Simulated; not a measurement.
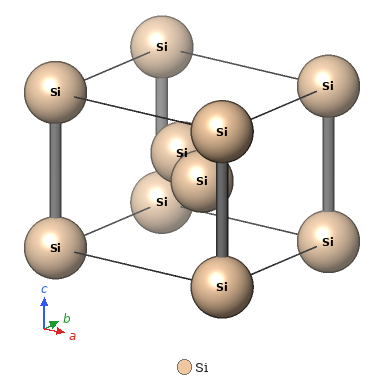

System: Si, space group P6/mmm (No. 191). The picture shows the conventional cell.

Starting cell:
```cif
data_structure
_symmetry_space_group_name_H-M 'P 1'
_symmetry_Int_Tables_number 1
_cell_length_a 4.4180
_cell_length_b 4.4180
_cell_length_c 2.5339
_cell_angle_alpha 90.000
_cell_angle_beta 90.000
_cell_angle_gamma 120.000
_cell_volume 42.83
loop_
_atom_site_label
_atom_site_type_symbol
_atom_site_fract_x
_atom_site_fract_y
_atom_site_fract_z
_atom_site_occupancy
Si1 Si 0.00000 0.00000 0.00000 1
Si2 Si 0.33333 0.66667 0.50000 1
Si3 Si 0.66667 0.33333 0.50000 1
```

Input of one of the runs behind the figure:
```
crystal:
  lattice:
    - [4.3583262304, 0.0, 0.0]
    - [-2.1791631152, 3.7744212335, 0.0]
    - [0.0, 0.0, 2.4996586381]
  atoms:
    - { symbol: Si, position: [1.0, 0.0, 0.0] }
    - { symbol: Si, position: [0.3333333333, 0.6666666667, 0.5] }
    - { symbol: Si, position: [0.6666666667, 0.3333333333, 0.5] }
hamiltonian:
  xc: lda
  pseudopotentials:
    kind: paw
    paw:
      Si: "pseudopotentials/Si.paw"
basis:
  ecutwfc: 420
  fft_grid_basis: typed
kpoints:
  mp_grid: { grid: [11, 11, 16], shift: [0, 0, 0] }
magnetization:
  spin_polarized: false
scf:
  occupations: { method: fermi_dirac, width: 0.1 }
output:
  stress: true
```

How it was computed, with an electronic-structure code: plane-wave DFT, scalar-relativistic PAW made under PBE with cores redone for the functional, no dispersion; the given relaxed cell is scaled uniformly, energy at zero smearing counts from the unscaled cell, pressure at the given Fermi-Dirac smearing is positive in compression. Level: LDA, no spin polarisation.

- wave cutoff: 420 eV
- smearing width: 0.1 eV
- k mesh: 11×11×16

V(given) is 14.28 Å³/atom.

What does the calculation give for the energy change per atom and pressure against V/V(given)? The V/V(given) takes the values 0.88, 0.92, 0.96, 1.00, 1.04, 1.08, 1.12.

A third-order Birch–Murnaghan fit gives V0 = 14.28 Å³/atom, B0 = 101 GPa and B′ = 4.2. The energy change per atom is 80.90 meV at V/V(given) 0.88 and 53.30 meV at 1.12; the lowest computed point is at V/V(given) 1.00 (0.00 meV). The pressure falls from 16.96 GPa at V/V(given) 0.88 to −9.02 GPa at 1.12, and changes sign near 1.00.

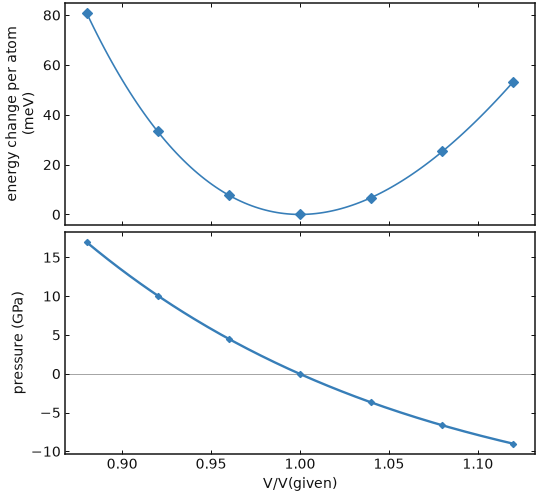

Timing: 7 timed runs behind this (inputs of 3 atoms) took 2 to 3.4 s of wall time each (median 2.6 s), on 2 threads (processor not recorded). The program was a development build.
